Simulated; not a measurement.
ThAs (slab)

```
CELL_PARAMETERS angstrom
4.24971 0.00000 0.00000
0.00000 4.24971 0.00000
0.00000 0.00000 24.01500
ATOMIC_POSITIONS crystal
Th 0.00000 0.00000 0.31930
As 0.50000 0.50000 0.30695
Th 0.50000 0.50000 0.43685
As 0.00000 0.00000 0.43906
Th 0.00000 0.00000 0.56315
As 0.50000 0.50000 0.56094
Th 0.50000 0.50000 0.68070
As 0.00000 0.00000 0.69305
```

Built by placing these elements on a known structure type.

Method: DFT PBE, scalar-relativistic, plane waves, PAW.

Core electrons are frozen (PAW), and the valence fields are smoothed inside the atomic spheres.

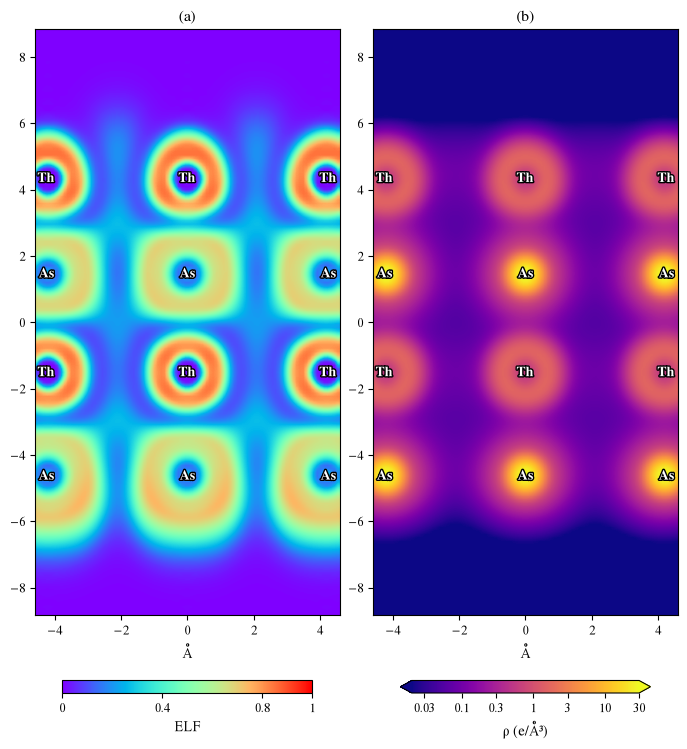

Figure 1. (a) ELF; (b) valence electron density on the (010) plane of the calculation cell, a cut from vacuum to vacuum.

What does the map show?

Answer. The plane passes through As and Th nuclei. Th–As (2.88 Å): ρ is about 0.35 e/Å³ halfway; the ELF is about 0.30 at the midpoint. Th–As (2.98 Å): ρ at the midpoint is about 0.28 e/Å³; the ELF is about 0.25 at the midpoint. Th–As (3.12 Å): ρ at the midpoint is about 0.23 e/Å³; the ELF peaks at about 0.65 in the valence shell of As, 1.1 Å from its nucleus, and drops to about 0.20 between the two atoms. The density dies away to nearly zero in the vacuum. The features right at Th lie inside the PAW spheres, where the map follows smoothed inner orbitals and isn't to be read closely.

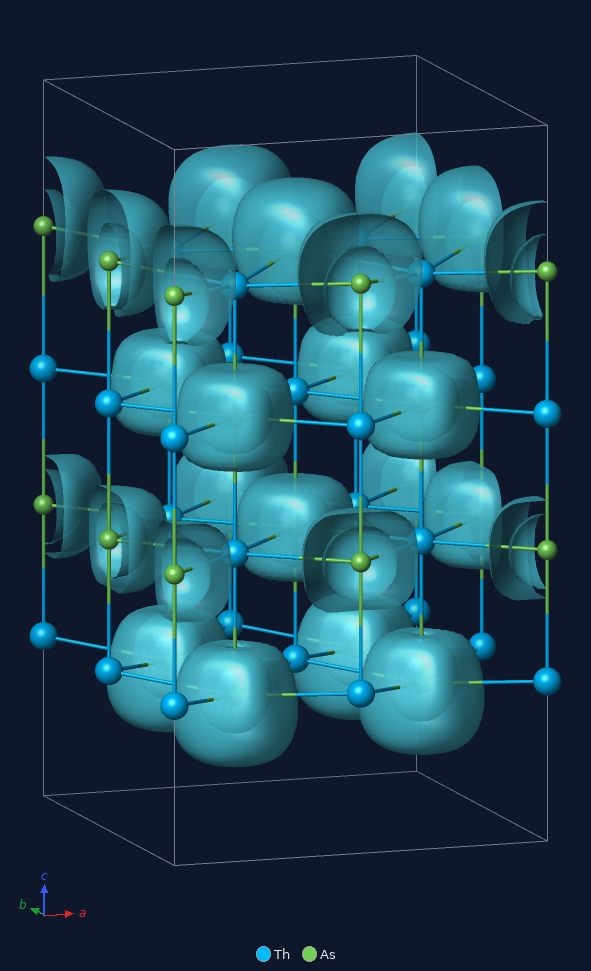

Figure 2. Isosurface of the ELF at 0.65 (cyan), seen slightly off an axis. Core shells and regions of very low density are left out. Sticks mark near contacts.

Describe the localisation domains.

Answer. At this value the surface marks out four regions wrapped around As (the valence shell of each), counted in one cell of 8 atoms. Counts are for one cell; the picture repeats the cell along the surface.

Metal or insulator at this level of theory?

Answer. It has no gap at the Fermi level at this level of theory.

Timing: the PBE relaxation behind this (8 atoms in its input) needed 1.7 min (wall time) on 2 threads of Arm Neoverse V2, with a peak memory of 0.82 GiB. Command: `dft run input.yaml --threads 2 --pin off --max-ram 4096MiB --backend cpu --events-out ev --progress --plain --runs-dir out`. The host was shared, and the program was a development build.
